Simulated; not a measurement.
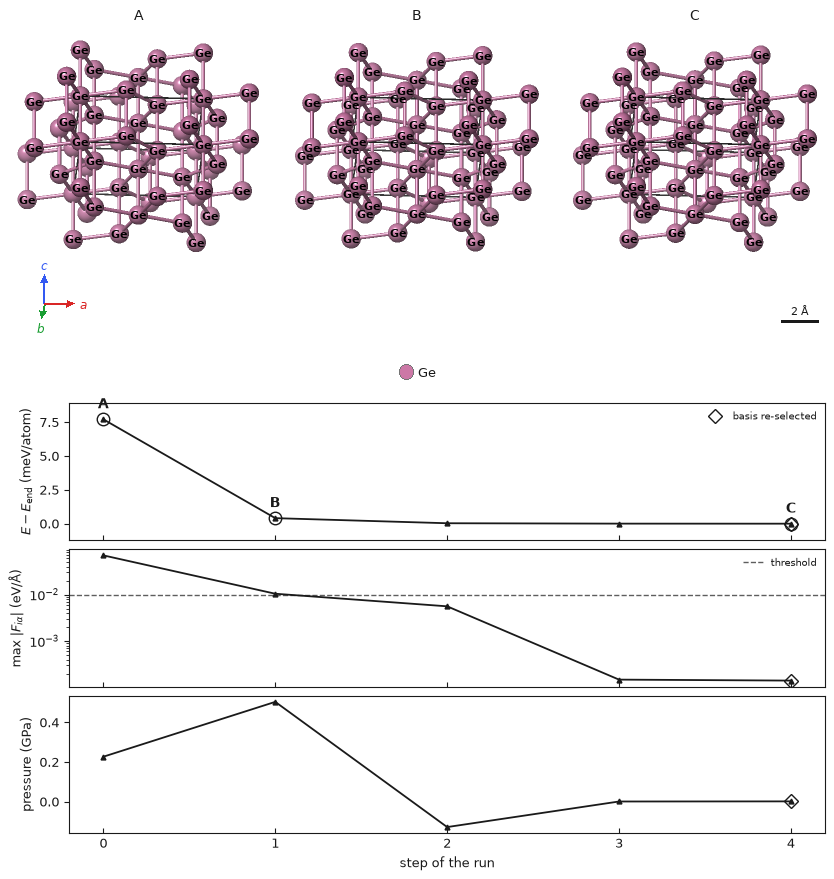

Frames of a relaxation of a crystal of Ge (a generated structure, set up in P4/mbm), marked on the history of the run. The picture is a ball-and-stick view of the cell of the calculation, seen from a free direction.

Method: DFT PBE, scalar-relativistic, plane waves, PAW. (plane-wave cutoff 420 eV; k-point mesh 6 × 6 × 14; occupations gaussian; smearing width 0.1 eV; no spin polarisation; cell and atoms relaxed; force threshold 0.01 eV/Å; at most 80 steps)

### What happens along the run?

Over 3 accepted moves (4 points after the start) the energy falls by 7.7 meV per atom. The largest force component goes from 0.069 to 0.00014 eV/Å. The pressure goes from 0.23 to 0.00 GPa. At 1 point the geometry stayed and the basis and grid were re-selected for the new cell (energy shift of less than 0.05 meV per atom at most each time). No atom moves by more than 0.005 Å relative to the cell. Cell: a = b 6.742 → 6.821 Å (+1.2 %), c 2.767 → 2.707 Å (−2.2 %). Volume +0.1 %. Near-neighbour distances that change, for instance: Ge–Ge 2.767 → 2.707 Å, Ge–Ge 2.547 → 2.583 Å, Ge–Ge 2.630 → 2.659 Å. The space group stays P4/mbm (No. 127). Cost: 3.3 min on 1 thread of Arm Neoverse V1 (shared host), peak memory 0.62 GiB. Energy changes below include the shifts from bases selected anew. From step 0 to 1: volume −0.7 %, energy −7.3 meV per atom. From step 1 to 4: volume +0.8 %, energy −0.4 meV per atom.

| step | E − E(0), meV/atom | largest force component, eV/Å | pressure, GPa | volume, Å³/atom | note |
| --- | --- | --- | --- | --- | --- |
| 0 | 0.00 | 0.0693 | 0.23 | 20.965 |  |
| 1 | -7.31 | 0.0104 | 0.50 | 20.826 |  |
| 2 | -7.68 | 0.0056 | -0.13 | 21.036 |  |
| 3 | -7.71 | 0.0001 | 0.00 | 20.991 |  |
| 4 | -7.72 | 0.0001 | 0.00 | 20.991 | same geometry, new basis |
